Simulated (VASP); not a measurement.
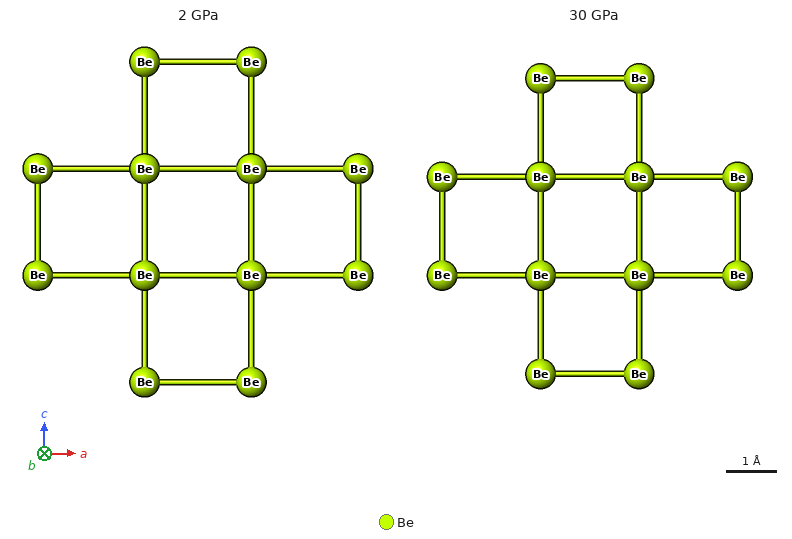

Crystalline Be (a generated structure, set up in Pm-3m), relaxed (cell and atoms) at several target pressures. The picture shows the first and the last member. Style: ball-and-stick. Shown: the cell of the calculation, along the b axis.

Computed with VASP 6.6.1: PBE, VASP PAW PBE potentials, recommended. Set-up: plane-wave cutoff 600 eV; k-point mesh 12 × 12 × 12; occupations fermi-dirac; smearing width 0.05 eV; no spin polarisation.

```
pressure (GPa)  volume (Å³/atom)  a (Å)
             2            10.085  2.161
             5                 ?      ?
            10             9.230  2.098
            20             8.477  2.039
            30             7.913  1.993
```

Estimate the missing row from the others, and compare with the calculation.

A parabola through three neighbouring rows (2, 10, 20) gives, with Lagrange weights, (0.5208)(10.085) + (0.5625)(9.230) + (−0.0833)(8.477) = 9.738 Å³/atom. The calculation gives 9.733 Å³/atom (a = 2.135 Å). The estimate is 0.005 Å³/atom too high. From the first member to the last: Be–Be 2.161 → 1.993 Å.

The whole series:

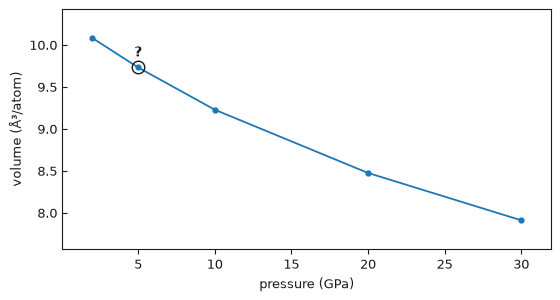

Timing: 5 timed runs behind this (PBE cell relaxation) took 2.8 to 8.1 s of wall time each (median 3.3 s), on one MPI rank of Intel Xeon 6975P-C (Granite Rapids). Launch command: `mpirun -np 1 vasp_std > vasp.out`. The hosts were shared, so the times are rough.
